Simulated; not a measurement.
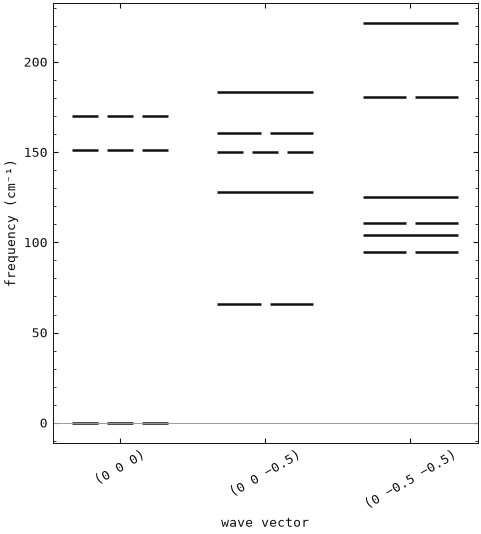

The plot gives the computed phonon frequencies at several wave vectors (in fractions of the reciprocal vectors of the given cell). Imaginary frequencies are drawn as negative.

Method: harmonic phonon frequencies at the irreducible points of a q mesh with atoms at rest in the given cell, q in fractions of the reciprocal cell vectors, no long-range term at q = 0, imaginary frequencies are negative, the first points where there are many; plane waves with PAW datasets. Level: PBE, no spin polarisation.

**For which of these solids was it computed?**
A. MgO, Fm-3m (No. 225), 9.6 Å³/atom
B. LiBH₄, P1 (No. 1), 10.4 Å³/atom
C. Na₂Se, Fm-3m (No. 225), 26.8 Å³/atom

C, Na₂Se: modes from 0.0 to 221.4 cm⁻¹. The others give: LiBH₄, modes from 0.0 to 2409.2 cm⁻¹; MgO, modes from 0.0 to 647.2 cm⁻¹.

For LiBH₄, limits of the calculation: vibrations at or below zero.

Time and hardware: 3 timed runs behind this (PBE phonon) took 3.6 to 6.7 min of wall time each, on 1 to 4 threads of Arm Neoverse V2 or Intel Xeon 6975P-C (Granite Rapids). The hosts were shared with other jobs. The program was a development build.
